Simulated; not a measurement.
# armchair BAs nanoribbon (N = 7, H edges): bands under strain

What gap, if any, does the armchair BAs nanoribbon (N = 7, H edges) have, and how does it change under strain?

Main program and level: unnamed code; DFT PBE, plane waves, PAW; relaxation of a wire's period, in the first sound run; inputs show where later runs differ.

### Step 1. The structure

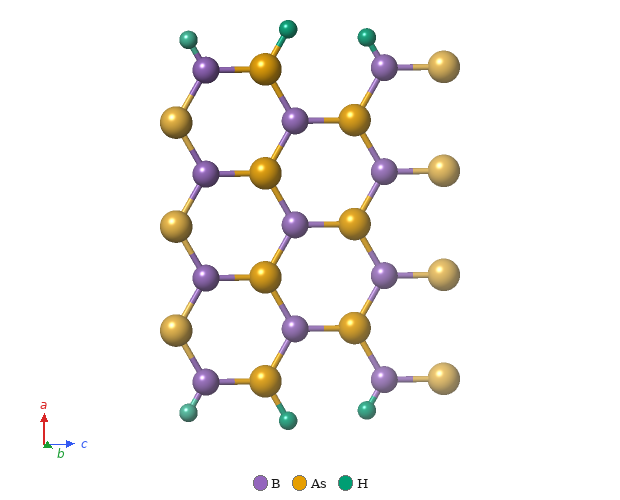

Start, viewed from the side, with the c axis across the page; boron purple, arsenic orange, hydrogen teal. Some periodic images of atoms are drawn too.

The cell holds 18 atoms: 7 B, 7 As and 4 H. Its edges and angles: a = 19.783 Å, b = 7.000 Å, c = 5.880 Å, α = 90.0°, β = 90.0°, γ = 90.0°. Vacuum lies along a and b. The structure's axis is c.

### Step 2. Relaxing the period

Band widths follow the bond lengths, so the wire is relaxed first. The atoms and the third cell vector are free; the box across stays fixed as vacuum. A Fermi-Dirac smearing is set since the result may be a metal. The pressure printed is a third of the stress's trace over the whole box, vacuum included; only the stress along the axis is relaxed.

input.yaml

```yaml
crystal:
  lattice:
    - [19.783, 0.0, 0.0]
    - [0.0, 7.0, 0.0]
    - [0.0, 0.0, 5.88]
  atoms:
    - { symbol: B, position: [0.242583941, 0.5, 0.0] }
    - { symbol: B, position: [0.414186811, 0.5, 0.0] }
    - { symbol: B, position: [0.585789682, 0.5, 0.0] }
    - { symbol: B, position: [0.757392552, 0.5, 0.0] }
    - { symbol: As, position: [0.242583941, 0.5, 0.333333333] }
    - { symbol: As, position: [0.414186811, 0.5, 0.333333333] }
    - { symbol: As, position: [0.585789682, 0.5, 0.333333333] }
    - { symbol: As, position: [0.757392552, 0.5, 0.333333333] }
    - { symbol: H, position: [0.176919577, 0.5, 0.460884354] }
    - { symbol: H, position: [0.823056916, 0.5, 0.460884354] }
    - { symbol: B, position: [0.328385376, 0.5, 0.5] }
    - { symbol: B, position: [0.499988246, 0.5, 0.5] }
    - { symbol: B, position: [0.671591117, 0.5, 0.5] }
    - { symbol: As, position: [0.328385376, 0.5, 0.833333333] }
    - { symbol: As, position: [0.499988246, 0.5, 0.833333333] }
    - { symbol: As, position: [0.671591117, 0.5, 0.833333333] }
    - { symbol: H, position: [0.192241262, 0.5, 0.902210884] }
    - { symbol: H, position: [0.807735231, 0.5, 0.902210884] }
kpoints:
  mp_grid: { grid: [1, 1, 14] }
scf:
  occupations: { method: fermi_dirac, width: 0.05 }
hamiltonian:
  xc: pbe
relax:
  cell: { fix: [a, b, alpha, beta, gamma] }
  max_steps: 45
  f_tol: 0.03
```

Run with:

```bash
$ dft run input.yaml --threads 4 --pin off --max-ram 16384MiB --backend cpu --events-out ev --progress --plain --runs-dir out
```

Numbers of over 12 decimals in the logs are rounded to 6 here.

Output:

```text
Engine: dft, aarch64-unknown-linux-gnu
Pseudopotentials: kind: paw
Pseudopotential: B, paw, valence charge 3, recommended cutoff 420 eV (normal), B.paw
Pseudopotential: As, paw, valence charge 15, recommended cutoff 420 eV (normal), As.paw
Pseudopotential: H, paw, valence charge 1, recommended cutoff 420 eV (normal), H.paw
Functional definition: PBE
  parameter kappa = 0.804
  parameter beta = 0.066725
  exchange = pbe_x(kappa = kappa, mu = beta*pi^2/3)
  correlation = pbe_c(beta = beta)
Crystal: 18 atoms, lattice volume = 814.268 Å³
Basis set: ecut = 420 eV, 15923 PW (Γ), exchange–correlation on 270×96×80 points (8 copies of the dense FFT grid, shifted against one another)
Bands: 83, of which v1, the nominal top of the filled ones, is band 65 counted from 1 (64 counted from 0)
Symmetry: 4 space group operations
Space group: Pmm2 (ITA 25), of the structure as read, at distance tolerance 9.3e-5 Å
k-points: 8 of 14 (time reversal used)
Non-local potential: B, projectors of the file, l = 0: 2, l = 1: 2, l = 2: 1
Non-local potential: As, projectors of the file, l = 0: 2, l = 1: 2, l = 2: 3, l = 3: 1
Non-local potential: H, projectors of the file, l = 0: 2, l = 1: 1
PAW form: soft (Blöchl's): semilocal exchange-correlation on the pseudo side does not see the compensation charge
PAW one-centre angular grid: B, 110 points (default); XC on 64 Gauss nodes
PAW one-centre angular grid: As, 590 points (default); XC on 64 Gauss nodes
PAW one-centre angular grid: H, 110 points (default); XC on 64 Gauss nodes
Initial density: superposition of atomic densities (neutral atoms: chi_scale 0, normalization atom), corrected by the library's trained network
Initial wavefunctions: pseudopotential atomic-orbital guess
Functional: x = pbe(κ = 0.804, μ = 0.219515), c = pbe(β = 0.066725)
SCF iter   1: F=—  HF=-35141.744243 eV  |F-HF|=—  |Δ(HF+E_count)|=         —  Δρ=1.71e-3  dr2=5.72e-2  ethr=1.77e-3  ⟨swp⟩=6.0  Hψ=2637  notcnv=0  defer=25
preconditioner: auto → Resta (q_TF=auto, 2.009 Å⁻¹)  ε∞=2.1  [insulator: Δε(μ)=1.245 eV  Ē_g=9.496 eV  σ=0.050 eV  W_gap=1.00  n_scr=102 (ndim 8)  ℏωp=10.1 eV  f_vac=0.606  D(μ)=0.00/eV (n_scr^D=0)  ε∞_Penn≈2.1  vacuum switching on, ρ_ref=6.5e-3 e/Å³]
SCF iter   2: F=—  HF=-35141.764181 eV  |F-HF|=—  |Δ(HF+E_count)|=   1.99e-2  Δρ=8.91e-4  dr2=1.99e-2  ethr=4.40e-5  ⟨swp⟩=3.0  Hψ=1025  notcnv=0  defer=72
SCF iter   3: F=—  HF=-35141.767884 eV  |F-HF|=—  |Δ(HF+E_count)|=   3.70e-3  Δρ=5.11e-4  dr2=7.87e-3  ethr=1.53e-5  ⟨swp⟩=2.5  Hψ=817  notcnv=0  defer=72
SCF iter   4: F=—  HF=-35141.769008 eV  |F-HF|=—  |Δ(HF+E_count)|=   1.12e-3  Δρ=1.69e-4  dr2=4.51e-4  ethr=6.06e-6  ⟨swp⟩=2.0  Hψ=761  notcnv=0  defer=72
SCF iter   5: F=—  HF=-35141.769434 eV  |F-HF|=—  |Δ(HF+E_count)|=   4.26e-4  Δρ=5.39e-5  dr2=3.31e-5  ethr=3.47e-7  ⟨swp⟩=2.4  Hψ=822  notcnv=0  defer=72
SCF iter   6: F=—  HF=-35141.769477 eV  |F-HF|=—  |Δ(HF+E_count)|=   4.32e-5  Δρ=2.16e-5  dr2=4.77e-6  ethr=2.55e-8  ⟨swp⟩=2.0  Hψ=914  notcnv=0  defer=72
SCF iter   7: F=—  HF=-35141.769497 eV  |F-HF|=—  |Δ(HF+E_count)|=   1.92e-5  Δρ=7.07e-6  dr2=4.83e-7  ethr=3.67e-9  ⟨swp⟩=2.0  Hψ=829  notcnv=0  defer=72
SCF iter   8: F=-35141.769499 eV  HF=-35141.769499 eV  |F-HF|=1.35e-8  |Δ(HF+E_count)|=   1.88e-6  Δρ=2.13e-6  dr2=4.65e-8  ethr=7.69e-11  ⟨swp⟩=5.0  Hψ=2114  notcnv=0
SCF 1 converged in 8 iterations: F = -35141.769499 eV  dr2 = 4.65e-8
  greatest PAW one-centre occupation: 0.999 electrons in one spin orbital (limit 2), on the As atom at site 5 (counted from 0), in its partial waves of l = 2
relax step   1: F+E_penalty+E_count = -35141.76949855 eV  Δ(F+E_penalty+E_count) = +0.000e0 eV  max|allowed force component| = 1.098e0 eV/Å  Δτ_max = 0.0000 Å  P = -0.206 GPa  Ω = 814.268 Å³  fix = [a, b, alpha, beta, gamma]  reactions: a -0.384, b +0.384 GPa  (8 SCF iters, dr2 threshold 1.00e-7 eV, accepted)
Crystal: 18 atoms, lattice volume = 816.106 Å³
Basis set: ecut = 420 eV, 15979 PW (Γ), exchange–correlation on 270×96×80 points (8 copies of the dense FFT grid, shifted against one another)
Initial density: handed on by an earlier stage of this run
Initial wavefunctions: those handed on with the density
iter 1 solved again at ethr=8.08e-5 eV; its pass at ethr=3.10e-3 eV (dr2=1.05e-1 eV) is discarded
SCF iter   1: F=—  HF=-35141.942104 eV  |F-HF|=—  |Δ(HF+E_count)|=         —  Δρ=4.84e-3  dr2=1.08e-1  ethr=8.08e-5  ⟨swp⟩=5.0  Hψ=2918  notcnv=0
preconditioner: auto → Resta (q_TF=auto, 2.009 Å⁻¹)  ε∞=2.1  [insulator: Δε(μ)=1.209 eV  Ē_g=9.578 eV  σ=0.050 eV  W_gap=1.00  n_scr=102 (ndim 8)  ℏωp=10.1 eV  f_vac=0.602  D(μ)=0.00/eV (n_scr^D=0)  ε∞_Penn≈2.1  vacuum switching on, ρ_ref=6.7e-3 e/Å³]
SCF iter   2: F=—  HF=-35141.926506 eV  |F-HF|=—  |Δ(HF+E_count)|=   1.56e-2  Δρ=2.42e-3  dr2=2.53e-2  ethr=8.08e-5  ⟨swp⟩=2.4  Hψ=791  notcnv=0  defer=8
SCF iter   3: F=—  HF=-35141.925477 eV  |F-HF|=—  |Δ(HF+E_count)|=   1.03e-3  Δρ=5.51e-4  dr2=6.58e-3  ethr=1.95e-5  ⟨swp⟩=2.2  Hψ=1004  notcnv=0  defer=8
SCF iter   4: F=—  HF=-35141.924095 eV  |F-HF|=—  |Δ(HF+E_count)|=   1.38e-3  Δρ=1.30e-4  dr2=1.11e-4  ethr=5.06e-6  ⟨swp⟩=2.0  Hψ=823  notcnv=0  defer=8
SCF iter   5: F=—  HF=-35141.924095 eV  |F-HF|=—  |Δ(HF+E_count)|=   2.57e-7  Δρ=3.71e-5  dr2=2.35e-5  ethr=8.56e-8  ⟨swp⟩=2.0  Hψ=903  notcnv=0  defer=9
SCF iter   6: F=—  HF=-35141.924091 eV  |F-HF|=—  |Δ(HF+E_count)|=   4.46e-6  Δρ=1.22e-5  dr2=4.00e-6  ethr=1.81e-8  ⟨swp⟩=2.0  Hψ=950  notcnv=0  defer=9
SCF iter   7: F=-35141.924090 eV  HF=-35141.924091 eV  |F-HF|=7.93e-7  |Δ(HF+E_count)|=   2.36e-7  Δρ=7.06e-6  dr2=1.16e-6  ethr=1.38e-9  ⟨swp⟩=5.0  Hψ=1971  notcnv=0
SCF 2 converged in 7 iterations: F = -35141.924090 eV  dr2 = 1.16e-6
  greatest PAW one-centre occupation: 0.999 electrons in one spin orbital (limit 2), on the As atom at site 7 (counted from 0), in its partial waves of l = 2
relax step   2: F+E_penalty+E_count = -35141.92408972 eV  Δ(F+E_penalty+E_count) = -1.546e-1 eV  max|allowed force component| = 4.985e-1 eV/Å  Δτ_max = 0.1191 Å  P = +0.013 GPa  Ω = 816.106 Å³  energy of the carried Pulay correction = -3.877e-4 eV  fix = [a, b, alpha, beta, gamma]  reactions: a +0.067, b +0.376 GPa  (7 SCF iters, dr2 threshold 1.80e-6 eV, accepted)
Crystal: 18 atoms, lattice volume = 813.671 Å³
iter 1 solved again at ethr=8.71e-6 eV; its pass at ethr=3.10e-3 eV (dr2=1.13e-2 eV) is discarded
SCF iter   1: F=—  HF=-35141.949719 eV  |F-HF|=—  |Δ(HF+E_count)|=         —  Δρ=1.41e-3  dr2=1.26e-2  ethr=8.71e-6  ⟨swp⟩=3.6  Hψ=2501  notcnv=0
preconditioner: auto → Resta (q_TF=auto, 2.010 Å⁻¹)  ε∞=2.1  [insulator: Δε(μ)=1.228 eV  Ē_g=9.589 eV  σ=0.050 eV  W_gap=1.00  n_scr=102 (ndim 8)  ℏωp=10.1 eV  f_vac=0.600  D(μ)=0.00/eV (n_scr^D=0)  ε∞_Penn≈2.1  vacuum switching on, ρ_ref=6.7e-3 e/Å³]
SCF iter   2: F=—  HF=-35141.946905 eV  |F-HF|=—  |Δ(HF+E_count)|=   2.81e-3  Δρ=6.72e-4  dr2=2.00e-3  ethr=8.71e-6  ⟨swp⟩=2.0  Hψ=847  notcnv=0
SCF iter   3: F=—  HF=-35141.946645 eV  |F-HF|=—  |Δ(HF+E_count)|=   2.60e-4  Δρ=1.66e-4  dr2=2.52e-4  ethr=1.54e-6  ⟨swp⟩=2.0  Hψ=834  notcnv=0
SCF iter   4: F=—  HF=-35141.946603 eV  |F-HF|=—  |Δ(HF+E_count)|=   4.18e-5  Δρ=5.19e-5  dr2=7.61e-5  ethr=1.94e-7  ⟨swp⟩=2.0  Hψ=899  notcnv=0
SCF iter   5: F=—  HF=-35141.946594 eV  |F-HF|=—  |Δ(HF+E_count)|=   9.05e-6  Δρ=2.25e-5  dr2=7.72e-6  ethr=5.86e-8  ⟨swp⟩=2.0  Hψ=757  notcnv=0
SCF iter   6: F=-35141.946594 eV  HF=-35141.946594 eV  |F-HF|=4.66e-8  |Δ(HF+E_count)|=   4.11e-7  Δρ=7.81e-6  dr2=4.03e-7  ethr=1.38e-9  ⟨swp⟩=5.0  Hψ=2012  notcnv=0
SCF 3 converged in 6 iterations: F = -35141.946594 eV  dr2 = 4.03e-7
relax step   3: F+E_penalty+E_count = -35141.94659382 eV  Δ(F+E_penalty+E_count) = -2.250e-2 eV  max|allowed force component| = 1.181e-1 eV/Å  Δτ_max = 0.0228 Å  P = +0.099 GPa  Ω = 813.671 Å³  energy of the carried Pulay correction = +1.262e-4 eV  fix = [a, b, alpha, beta, gamma]  reactions: a -0.026, b +0.376 GPa  (6 SCF iters, dr2 threshold 1.80e-6 eV, accepted)
[...]
relax step   4: F+E_penalty+E_count = -35141.94753071 eV  Δ(F+E_penalty+E_count) = -9.369e-4 eV  max|allowed force component| = 7.695e-3 eV/Å  Δτ_max = 0.0063 Å  P = +0.122 GPa  Ω = 813.574 Å³  energy of the carried Pulay correction = +1.467e-4 eV  fix = [a, b, alpha, beta, gamma]  reactions: a -0.004, b +0.375 GPa  (5 SCF iters, dr2 threshold 8.72e-7 eV, accepted)
Initial wavefunctions: pseudopotential atomic-orbital guess (no wavefunctions were taken with the density)
iter 1 solved again at ethr=9.21e-8 eV; its pass at ethr=3.10e-3 eV (dr2=1.20e-4 eV) is discarded
SCF iter   1: F=—  HF=-35141.947425 eV  |F-HF|=—  |Δ(HF+E_count)|=         —  Δρ=4.31e-6  dr2=5.35e-7  ethr=9.21e-8  ⟨swp⟩=3.6  Hψ=4468  notcnv=0
preconditioner: auto → Resta (q_TF=auto, 2.010 Å⁻¹)  ε∞=2.1  [insulator: Δε(μ)=1.240 eV  Ē_g=9.588 eV  σ=0.050 eV  W_gap=1.00  n_scr=102 (ndim 8)  ℏωp=10.1 eV  f_vac=0.601  D(μ)=0.00/eV (n_scr^D=0)  ε∞_Penn≈2.1  vacuum switching on, ρ_ref=6.7e-3 e/Å³]
SCF iter   2: F=—  HF=-35141.947406 eV  |F-HF|=—  |Δ(HF+E_count)|=   1.86e-5  Δρ=3.16e-6  dr2=3.80e-7  ethr=4.12e-10  ⟨swp⟩=3.0  Hψ=1242  notcnv=0
SCF iter   3: F=—  HF=-35141.947406 eV  |F-HF|=—  |Δ(HF+E_count)|=   4.80e-8  Δρ=1.82e-6  dr2=2.26e-8  ethr=2.92e-10  ⟨swp⟩=2.0  Hψ=738  notcnv=0
SCF iter   4: F=—  HF=-35141.947406 eV  |F-HF|=—  |Δ(HF+E_count)|=   1.38e-8  Δρ=4.29e-7  dr2=2.37e-9  ethr=1.74e-11  ⟨swp⟩=2.0  Hψ=848  notcnv=0
SCF iter   5: F=-35141.947406 eV  HF=-35141.947406 eV  |F-HF|=1.09e-10  |Δ(HF+E_count)|=  7.28e-12  Δρ=1.18e-7  dr2=8.38e-11  ethr=1.00e-12  ⟨swp⟩=3.0  Hψ=2601  notcnv=0
SCF 5 converged in 5 iterations: F = -35141.947406 eV  dr2 = 8.38e-11
  greatest PAW one-centre occupation: 0.999 electrons in one spin orbital (limit 2), on the As atom at site 4 (counted from 0), in its partial waves of l = 2
relax step   5: F+E_penalty+E_count = -35141.94740593 eV  Δ(F+E_penalty+E_count) = +1.248e-4 eV  max|allowed force component| = 7.671e-3 eV/Å  Δτ_max = 0.0000 Å  P = +0.122 GPa  Ω = 813.574 Å³  fix = [a, b, alpha, beta, gamma]  reactions: a -0.005, b +0.375 GPa  stress off target by 5.04e-3 GPa on what of the cell is left free  SCF on the basis re-selected at this cell (its energy is not comparable with the rows above)  (5 SCF iters)
basis re-selected at this cell: Δ(F+E_penalty+E_count) = +1.248e-4 eV, ΔP = -0.001 GPa vs the last step (what re-selecting the basis moved, of the pressure what is left beyond the Pulay correction that the steps carried, after the strain that the cell walked since its last selection, with what the two solves' SCF thresholds leave and, on support functions, any second-order correction that the steps lacked; it is no m [...]
SCF converged after 5 iterations
Free energy (F): -35141.947406 eV
Harris-Foulkes:  -35141.947406 eV  (|F-HF|=1.09e-10)
Internal energy: -35141.947404 eV  (E = F + TS)
E sigma→0 (E₀):  -35141.947405 eV
Entropy (-TS):   -0.000002 eV (-0.000 meV/atom)
Fermi energy:    -0.491607 eV
--- Per-component energies (eV) ---
  E_band       = -2960.760038
  E_kinetic    = 1098.391685
  E_local      = -43458.402147  (includes V_loc(G=0)·N_el)
  E_nonlocal   = -4596.223040
  E_hartree    = 21629.557548
  E_xc         = -802.519079
  E_vxc        = -851.009939  (∫ρ·V_xc dr)
  E_paw        = -13408.448807  (= ΣΔE_a)
  E_vpaw       = 1587.372799  (= ΣTr[D̂ρ^β])
  E_aug_tail   = -0.004927  (compensation charges beyond the density's cutoff)
  E_ewald      = 4395.701363
  E_smearing   = -0.000002  (= −TS)
  E_closure    = 0.000000  (closes the sum)
  Σ components = -35141.947406   (vs F -35141.947406, Δ=0.00e0)
--- Forces (eV/Å), atoms counted from 1 ---
  atom   1  B      0.00385637     0.00000000    -0.00463718
  atom   2  B     -0.00002753    -0.00000000    -0.00012792
  atom   3  B      0.00002753     0.00000000    -0.00012792
  atom   4  B     -0.00385637    -0.00000000    -0.00463718
  atom   5  As    -0.00690058    -0.00000000     0.00567414
  atom   6  As     0.00273399     0.00000000     0.00091808
  atom   7  As    -0.00273399    -0.00000000     0.00091808
  atom   8  As     0.00690058     0.00000000     0.00567414
  atom   9  H      0.00767129     0.00000000    -0.00386690
  atom  10  H     -0.00767129    -0.00000000    -0.00386690
  atom  11  B     -0.00134630    -0.00000000     0.00080611
  atom  12  B      0.00000000    -0.00000000    -0.00086092
  atom  13  B      0.00134630     0.00000000     0.00080611
  atom  14  As    -0.00186351    -0.00000000    -0.00273379
  atom  15  As    -0.00000000     0.00000000     0.00263499
  atom  16  As     0.00186351     0.00000000    -0.00273379
  atom  17  H     -0.00224393    -0.00000000     0.00307957
  atom  18  H      0.00224393     0.00000000     0.00307957
  max |Σ_I F_I| component: 1.68e-6 eV/Å
--- Stress (GPa, compression-positive) ---
       -0.004757      -0.000000       0.000000
       -0.000000       0.374673       0.000000
        0.000000       0.000000      -0.005037
  P = ⅓ Tr σ = 0.1216 GPa (1.216 kbar)
--- Relaxed structure (4 steps of the walk, 4 accepted, 1 SCFs on fresh bases) ---
  F+E_penalty+E_count = -35141.94740593 eV   max|allowed force component| = 7.671e-3 eV/Å   (the final SCF, on the basis selected at the relaxed cell)
  cell:  # Å, volume = 813.5740 Å³
    - [19.783, 0, 0]
    - [0, 7.0, 0]
    - [0, 0, 5.874986]
  atoms:
    - { symbol: B, position: [0.242937, 0.5, -4.9611547234532215e-5] }
    - { symbol: B, position: [0.414298, 0.5, 0.00216805] }
    - { symbol: B, position: [0.585679, 0.5, 0.00216805] }
    - { symbol: B, position: [0.757040, 0.5, -4.9611547234532215e-5] }
    - { symbol: As, position: [0.247183, 0.5, 0.324453] }
    - { symbol: As, position: [0.414561, 0.5, 0.335620] }
    - { symbol: As, position: [0.585415, 0.5, 0.335620] }
    - { symbol: As, position: [0.752794, 0.5, 0.324453] }
    - { symbol: H, position: [0.181767, 0.5, 0.454451] }
    - { symbol: H, position: [0.818210, 0.5, 0.454451] }
    - { symbol: B, position: [0.329441, 0.5, 0.503729] }
    - { symbol: B, position: [0.499988, 0.5, 0.503659] }
    - { symbol: B, position: [0.670536, 0.5, 0.503729] }
    - { symbol: As, position: [0.328740, 0.5, 0.837415] }
    - { symbol: As, position: [0.499988, 0.5, 0.835747] }
    - { symbol: As, position: [0.671237, 0.5, 0.837415] }
    - { symbol: H, position: [0.190054, 0.5, 0.902274] }
    - { symbol: H, position: [0.809923, 0.5, 0.902274] }
```

The job ended after 48 s (4 threads of Arm Neoverse V2, shared host; peak memory 1.6 GiB; 3 min of CPU time).

Relaxation path:

```
step  energy less that of the first step (eV)  largest force component (eV/Å)  pressure (GPa)  volume (Å³)
   1                                   0.0000                          1.0983           -0.21       814.27
   2                                  -0.1546                          0.4985            0.01       816.11
   3                                  -0.1771                          0.1181            0.10       813.67
   4                                  -0.1780                          0.0077            0.12       813.57
  5*                                  -0.1779                          0.0077            0.12       813.57
```

Relaxation steps marked * repeat the geometry before them on a plane-wave basis chosen anew for their cell, so energy and pressure can jump there.

The run keeps the 4 symmetry operations that it works with, so distortions that break them were not tested.

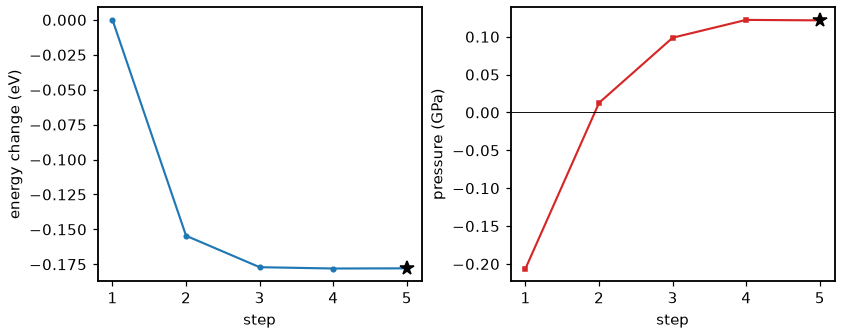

Energy and pressure along the relaxation. Stars mark steps on a basis chosen anew.

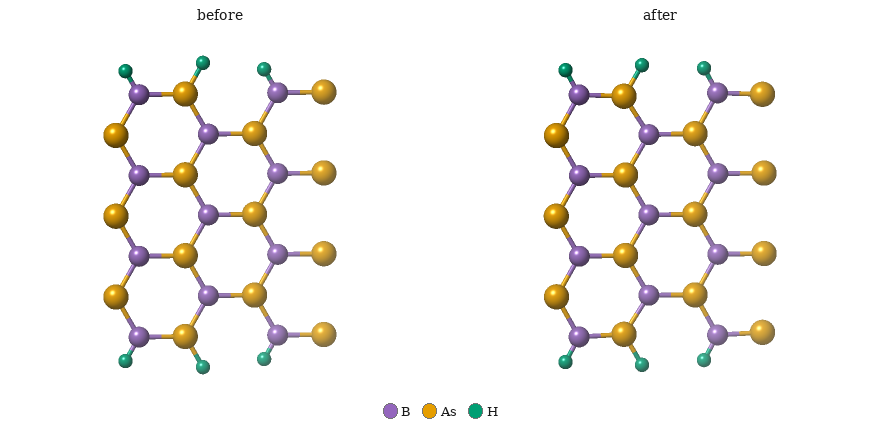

Before and after, at one scale.

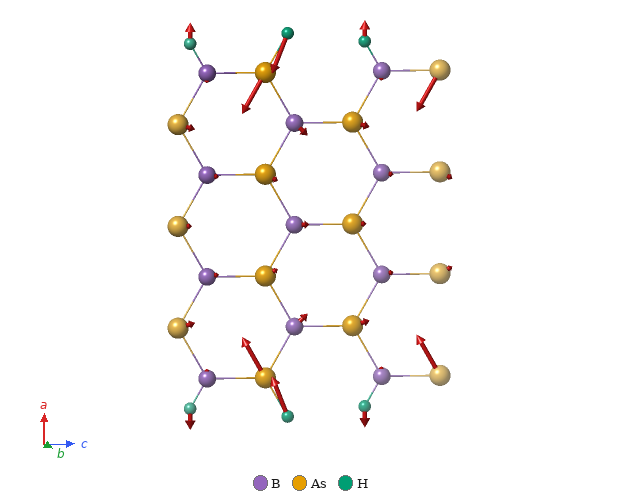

Displacements in the relaxation, exaggerated, measured against the changing cell; the longest in the cell stands for 0.10 Å. Some periodic images of atoms are drawn too.

```
cell as run  before  after  change
      c (Å)   5.880  5.875  -0.1 %
```

The atoms that moved most (Å, along periodic axes as changes of fractional coordinates times the final cell, across vacuum about the mean position):

```
atom      dx     dy      dz  length
 As8  -0.091  0.000  -0.052   0.105
 As5   0.091  0.000  -0.052   0.105
 H10  -0.096  0.000  -0.038   0.103
  H9   0.096  0.000  -0.038   0.103
 H17  -0.043  0.000   0.000   0.043
 H18   0.043  0.000   0.000   0.043
 B13  -0.021  0.000   0.022   0.030
 B11   0.021  0.000   0.022   0.030
```

Numbers from this step:

```yaml
cell_length_along_the_wire: 5.875 Å
```

The cell's length comes to 5.875 Å with spin left out.

(Continued in part 2 of 3.)

[Logs are printed without paths, hosts, clocks, repeated set-up lines and the standing remarks that a program may print on its own settings, such as how far it seeks lower states.]

[Hosts, paths, dates, database ids (printed as entryN), source tags and the programs' standing remarks are cut or masked in the printed files.]
